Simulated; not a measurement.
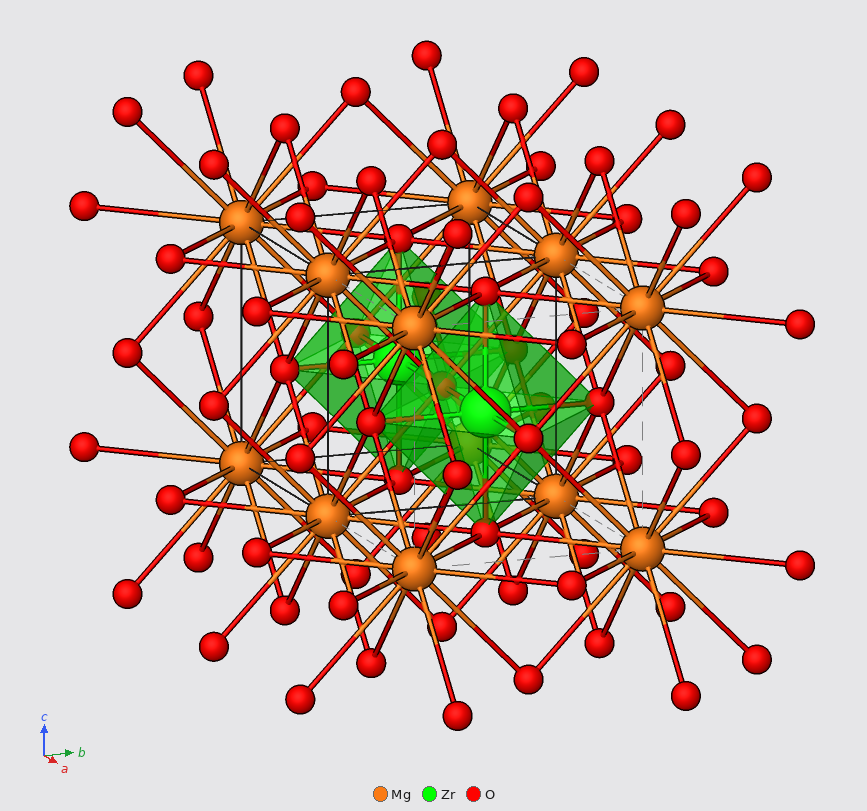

View from a general direction, drawn as a polyhedral model. The solid box is one unit cell, and 2×1×1 cells are shown. A few atoms beyond the faces are included.

MgZrO3, a = 4.08 Å, b = 4.08 Å, c = 4.14 Å, α = 90.00°, β = 90.00°, γ = 90.00°.

The numbers come from DFT, HSE06, plane waves, PAW, using a basis cut at 420 eV, k-point mesh 4×4×4, no spin polarisation.

Is it conducting or gapped at this level?

A semiconductor at this level, with a gap of 1.94 eV, indirect; the smallest direct gap is 2.47 eV.

How far is the cell from zero pressure?

The computed pressure is -4.1 GPa (stretched: it would shrink). The stress isn't hydrostatic: its largest component is 6.5 GPa in size.

The structure comes from a structure type filled with these elements by a generator (whether the compound takes this form wasn't checked). The cell was then strained or its atoms displaced on purpose. A calculation with the program used it as input.

At this level of theory the cell isn't at rest (stretched, at -4 GPa), so its distances can differ from those at equilibrium, the more so the softer the solid.

Run time: the HSE06 single point behind this (5 atoms in its input) took 85 s of wall time on 4 threads of Intel Xeon at 2.5 GHz (Skylake/Cascade Lake), with a peak memory of 1.3 GiB. The host was shared with other jobs. The program was a development build.
